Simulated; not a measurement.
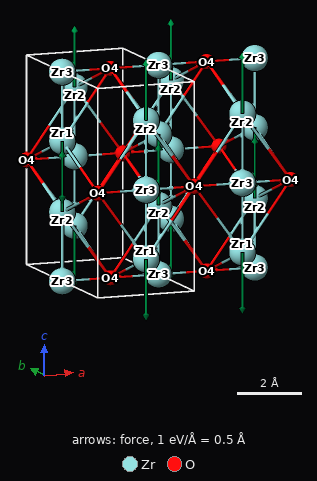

Starting geometry of a crystal of Zr3O (a generated structure, set up in Immm) (coarse preliminary run) with the computed forces as green arrows. Style: ball-and-stick. Shown: the conventional cell (2 times the calculation's cell), repeated 2 × 1 × 1 with one cell outlined, slightly off an axis. Lengths and directions refer to the drawn axes.

Method: DFT PBE, scalar-relativistic, plane waves, PAW. Settings: plane-wave cutoff 420 eV; k-point mesh 6 × 6 × 6; occupations gaussian; smearing width 0.1 eV; no spin polarisation; cell and atoms relaxed; force threshold 0.04 eV/Å; at most 70 steps.

**Is this structure relaxed? If not, where do the atoms go?**

It isn't relaxed: the largest force vector, on Zr atoms, is 4.01 eV/Å. The atoms end up moving mostly along the starting forces (cosine between the two patterns 1.00). After 18 accepted moves (21 points after the start) the energy has fallen by 3970 meV per atom. Largest force component: 4 eV/Å at the start, 0.013 eV/Å at the end. Pressure: 90.05 GPa at the start and −0.01 GPa at the end. The SCF was repeated 3 times at an unchanged geometry on a basis and grid sized afresh for the cell, which shifted the energy by 250 meV per atom at most. The largest moves relative to the cell, 0.065 Å, are those of Zr1 and Zr2. Zr1 goes along −c. O stays in place. The volume changes by +8.7 %, with a 3.236 → 4.636 Å (+43.3 %), b 6.161 → 3.290 Å (−46.6 %), c 6.671 → 9.475 Å (+42.0 %). Among the contacts that change: Zr1–Zr1 6.161 → 3.290 Å, Zr1–Zr1 (another image) 3.236 → 4.636 Å, Zr1–O4 2.738 → 3.952 Å, Zr1–O4 (another image) 3.280 → 2.251 Å. The space group stays Immm (No. 71). Cost: 100 s on 1 thread of Arm Neoverse V2, with other jobs on the host, peak memory 0.41 GiB.
